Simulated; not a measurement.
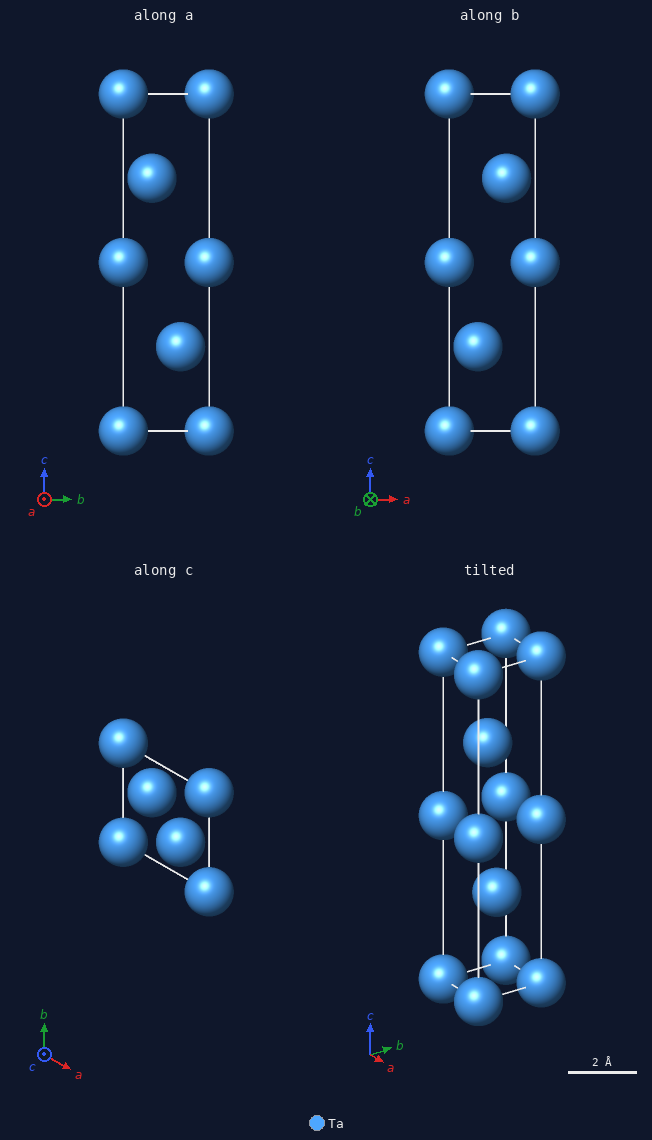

A spheres-only rendering, viewed along the a axis, along the b axis, along the c axis and slightly off an axis. The wireframe shows the conventional unit cell.

Lattice parameters: a = 2.933 Å, b = 2.933 Å, c = 9.972 Å, α = 90.00°, β = 90.00°, γ = 120.00°.

Put the structure into a table of Wyckoff sites.

Answer. Space group P6_3/mmc (No. 194).
```
atom  site       x       y       z
  Ta    2a  0.0000  0.0000  0.0000
  Ta    2c  0.3333  0.6667  0.2500
```

The initial geometry was a structure type filled with this element by a generator (whether the element takes this form wasn't checked). Relaxation method: DFT, r2SCAN, plane waves (500 eV) with PAW, scalar-relativistic.

Time and hardware: the r2SCAN relaxation behind this (4 atoms in its input) needed 2.1 min of wall time on one thread of Intel Xeon Platinum 8259CL (Skylake/Cascade Lake). The host was shared, and the program was a development build.
